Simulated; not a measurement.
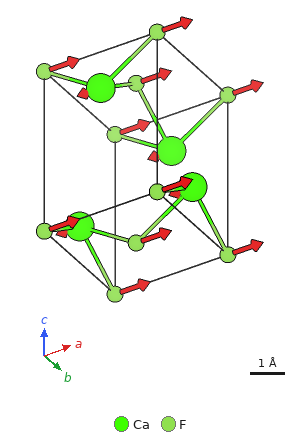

One vibrational mode of a crystal of CaF (a generated structure) at the zone centre. The red arrows are the displacements of the atoms (eigenvector over the root of the mass), of arbitrary overall length and sign. A ball-and-stick model of the cell of the calculation, seen from a free direction.

Level of theory: DFT PBE, scalar-relativistic, plane waves, PAW. Set-up: plane-wave cutoff 420 eV; k-point mesh 12 × 12 × 8; occupations fermi dirac; smearing width 0.15 eV; no spin polarisation.

The frequencies depend somewhat on the k-mesh and the smearing.

Question: What mode is this, and where does it lie in the spectrum?

Answer: This is the E_u mode (doubly degenerate; one member of the set is drawn) at 6.97 THz, optical level 3 of 6, counted from below, infrared-active by symmetry. The F sublattice moves against the Ca sublattice, along a; it stretches short Ca–F bonds (2.36 Å); the kinetic energy is shared as F 68 %, Ca 32 %. In this calculation the crystal has no gap, so free carriers would screen its infrared response.

The PBE phonon run behind this took 4.8 min (wall time) on one thread of AMD EPYC 9R14 (Zen 4), with a peak memory of 1.5 GiB. The command was `dft run input.yaml --threads 1 --pin off --max-ram 2560MiB --backend cpu --events-out ev --progress --plain --runs-dir out`. The host was shared with other jobs. The program was a development build.
